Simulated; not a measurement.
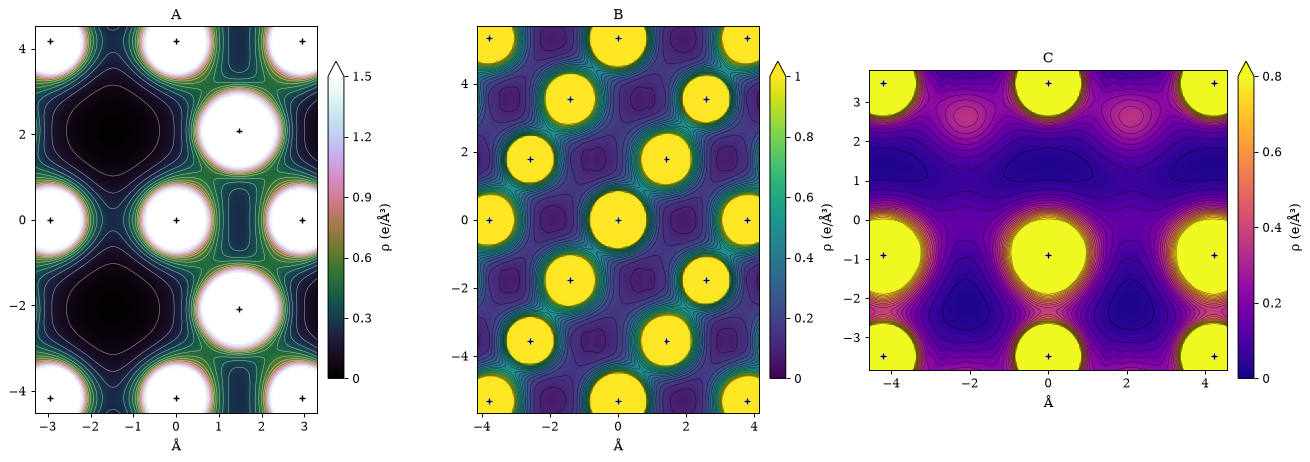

The valence electron density of 3 systems, each on a plane through atoms (crosses mark nuclei in the plane).

Computed with DFT, r2SCAN+rVV10, plane waves, PAW.

System 1: CuI, the (010) plane of the conventional cell. Space group P6₃mc; started from the wurtzite prototype, which need not be the ambient phase; computed without spin polarisation.

```xyz
4
Lattice="4.2129 0.0000 0.0000 -2.1065 3.6485 0.0000 0.0000 0.0000 6.9565" Properties=species:S:1:pos:R:3 pbc="T T T"
Cu    0.0000    2.4323    0.0120
Cu    2.1065    1.2162    3.4903
I     0.0000    2.4323    2.5967
I     2.1065    1.2162    6.0749
```

System 2: InGa2N3, the (110) plane of the conventional cell. Space group P-3m1; a cell that goes back to a database of computed crystals (as listed there, or changed since), not necessarily the ambient phase; started from the CaSm2S3-164 prototype, which need not be the ambient phase.

```
CELL_PARAMETERS angstrom
3.07874 0.00000 0.00000
-1.53937 2.66627 0.00000
0.00000 0.00000 7.58109
ATOMIC_POSITIONS crystal
In 0.00000 0.00000 0.00000
Ga 0.33333 0.66667 0.65861
Ga 0.66667 0.33333 0.34139
N 0.33333 0.66667 0.18712
N 0.66667 0.33333 0.81288
N 0.00000 0.00000 0.50000
```

System 3: As2Ru, the (101) plane of the conventional cell. Space group Fm-3m; a cell that goes back to a database of computed crystals (as listed there, or changed since), not necessarily the ambient phase; started from the Be2C-225 prototype, which need not be the ambient phase; computed without spin polarisation.

```
As Ru
1.0
     5.89991    0.00000    0.00000
     0.00000    5.89991    0.00000
     0.00000    0.00000    5.89991
As Ru
8 4
Direct
  0.75000 0.25000 0.25000
  0.25000 0.75000 0.25000
  0.25000 0.25000 0.75000
  0.75000 0.75000 0.75000
  0.25000 0.25000 0.25000
  0.75000 0.75000 0.25000
  0.75000 0.25000 0.75000
  0.25000 0.75000 0.75000
  0.00000 0.00000 0.00000
  0.50000 0.50000 0.00000
  0.50000 0.00000 0.50000
  0.00000 0.50000 0.50000
```

Which map belongs to which system?

Panel A is system 3, As2Ru: the plane holds As and Ru. As–Ru (2.55 Å): ρ is about 0.47 e/Å³ halfway. Panel B is system 2, InGa2N3: the plane holds In, Ga and N. Ga–N (2.13 Å): the density is about 0.51 e/Å³ at the midpoint. Panel C is system 1, CuI: the plane holds Cu and I. Cu–I (2.58 Å): ρ is about 0.43 e/Å³ halfway, with its minimum of 0.38 e/Å³ about 1.2 Å from Cu.

Time and hardware: 3 timed runs behind this (r2SCAN+rVV10 relaxation; inputs of 3 to 6 atoms) took 16 to 99 s of wall time each, on 2 threads of various Arm Neoverse and Intel Xeon processors. Launch command: `dft run input.yaml --threads 2 --pin off --max-ram 2211MiB --backend cpu --events-out ev --progress --plain --runs-dir out`. The hosts were shared, so the times are rough. The program was a development build.
